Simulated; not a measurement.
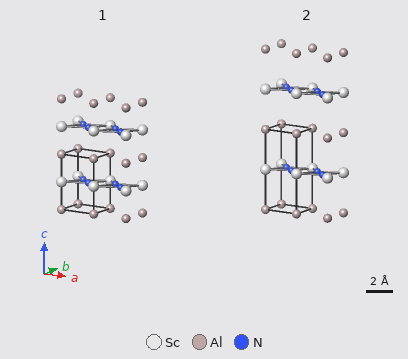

Two geometries of solid ScAlN₂ (a generated structure, set up in P6/mmm) (coarse preliminary run), drawn at one scale. One is the start of a relaxation, the other its converged end. A ball-and-stick model of the cell of the calculation, repeated 2 × 1 × 2 with one cell outlined, seen slightly off an axis.

These are results of DFT PBE, scalar-relativistic, plane waves, PAW, not measurements. Set-up: plane-wave cutoff 420 eV; k-point mesh 6 × 6 × 4; occupations gaussian; smearing width 0.1 eV; no spin polarisation; cell and atoms relaxed; force threshold 0.04 eV/Å; at most 70 steps.

Q: Which one is relaxed?

A: Structure 2 is the relaxed one. No atom moves by more than 0.005 Å relative to the cell. The drawn cell changes as follows: a = b 3.873 → 3.729 Å (−3.7 %), c 4.354 → 6.310 Å (+44.9 %); the volume changes by +34.3 %. Some distances before and after: Al–Sc 2.177 → 3.155 Å, N–Sc 2.236 → 2.153 Å. The space group stays P6/mmm (No. 191). After 13 accepted moves (16 points after the start) the energy has fallen by 2.937 eV per cell of the calculation. All forces vanish by symmetry, so only the cell relaxes. Pressure: 19.26 GPa at the start and 0.07 GPa at the end. The SCF was repeated 3 times at an unchanged geometry on a basis and grid sized afresh for the cell, which shifted the energy by 0.226 eV per cell of the calculation at most.

The PBE cell relaxation behind this (4 atoms in its input) took 25 s of wall time on one thread of Arm Neoverse V2, with a peak memory of 0.34 GiB. Command: `dft run input.yaml --threads 1 --pin off --max-ram 2560MiB --backend cpu --events-out ev --progress --plain --runs-dir out`. The host was shared with other jobs. The program was a development build.
